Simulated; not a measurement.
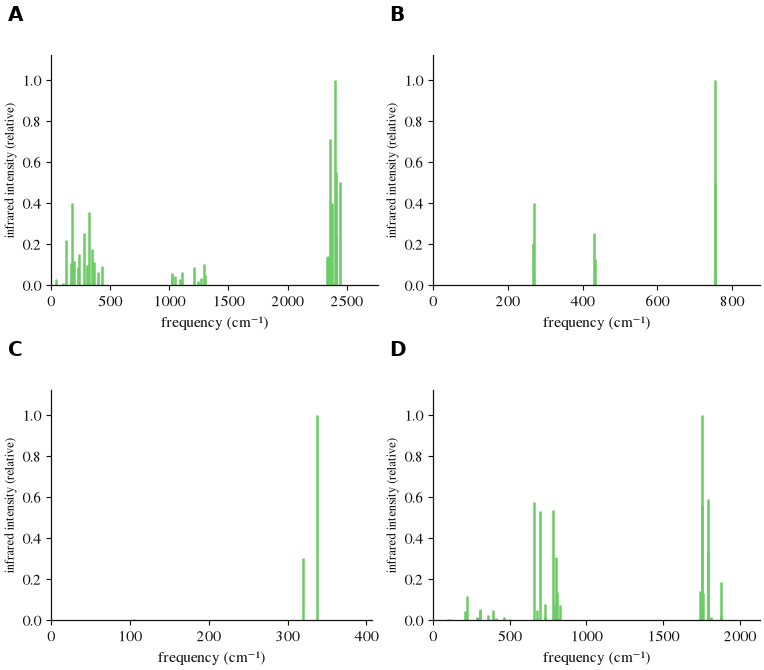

Each panel shows the infrared spectrum of the zone-centre phonons for one of these solids: LiAlF₄, P6_3mc (No. 186), 23.3 Å³/atom; LiAlH₄, Aea2 (No. 41), 14.9 Å³/atom; LiBH₄, P1 (No. 1), 8.7 Å³/atom; MgS, Pm-3n (No. 223), 28.4 Å³/atom.

Computed with an electronic-structure code: infrared-active and silent optical phonons at the zone centre of an insulator with atoms at rest in the given cell, intensity summed over the level, zero macroscopic field, imaginary frequencies are negative; PAW. Level: PBE, no spin polarisation.

### Match the panels to the solids.

A is LiBH₄ (strongest line at 2399.0, highest clear line at 2445.2 cm⁻¹); B is LiAlF₄ (strongest line at 755.2, highest clear line at 755.2 cm⁻¹); C is MgS (strongest line at 337.0, highest clear line at 337.0 cm⁻¹); D is LiAlH₄ (strongest line at 1749.5, highest clear line at 1876.2 cm⁻¹).

For MgS, limits of the calculation: response not fully shown to be converged on the k mesh.

Cost: 4 timed runs behind this (PBE phonon) took 5.8 to 35 min of wall time each, on one thread of Arm Neoverse V1. Launch command: `dft run input.yaml --threads 1 --pin off --max-ram 2560MiB --backend cpu --events-out ev --progress --plain --runs-dir out`. The hosts were shared with other jobs. The program was a development build.
